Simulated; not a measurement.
InSb (space group P6_3/mmc, No. 194): coordinates from a relaxation with DFT, PBE, plane waves, PAW; the starting structure was generated, so it need not be a known form of this composition.

```cif
data_structure
_symmetry_space_group_name_H-M 'P6_3/mmc'
_symmetry_Int_Tables_number 194
_cell_length_a 5.1089
_cell_length_b 5.1089
_cell_length_c 6.2238
_cell_angle_alpha 90.000
_cell_angle_beta 90.000
_cell_angle_gamma 120.000
_cell_volume 140.68
loop_
_atom_site_label
_atom_site_type_symbol
_atom_site_symmetry_multiplicity
_atom_site_Wyckoff_symbol
_atom_site_fract_x
_atom_site_fract_y
_atom_site_fract_z
_atom_site_occupancy
In1 In 2 c 0.33333 0.66667 0.25000 1
Sb1 Sb 2 d 0.66667 0.33333 0.25000 1
```

Bonds are taken as In–Sb below 3.5 Å; no other contact counts. Atoms with one bond or none are removed and atoms with two bonds are replaced by edges, until no such atom is left.

What net does this leave?

The result is a uninodal 5-connected, three-periodic net: In and Sb are 5-connected nodes. It is the bnn net, known from eclipsed honeycomb layers linked along c. It is a single net, without interpenetration.

```
     node  links  point symbol      coordination sequence
In and Sb      5         4⁶·6⁴  5 14 29 50 77 110 149 194
```

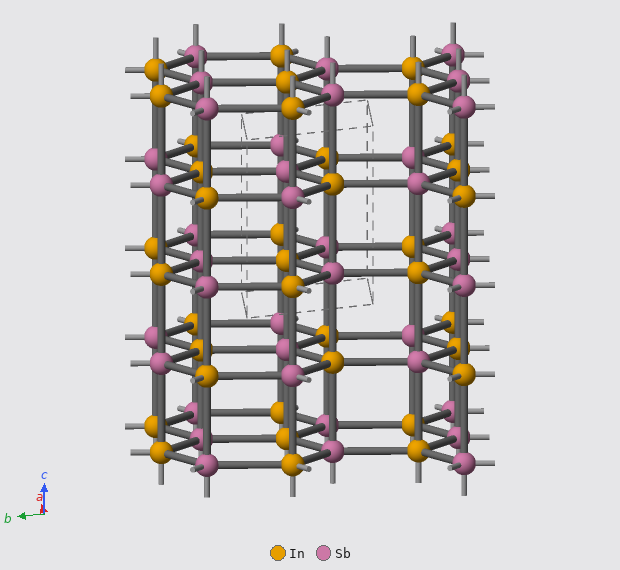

Nodes are coloured by element. Short stubs are edges that leave the cut-out.

Run time: the PBE relaxation behind this (4 atoms in its input) took 51 s (wall time) on 2 threads (processor not recorded). Launch command: `dft run input.yaml --threads 2 --pin off --max-ram 2211MiB --backend cpu --events-out ev --progress --plain --runs-dir out`. The program was a development build.
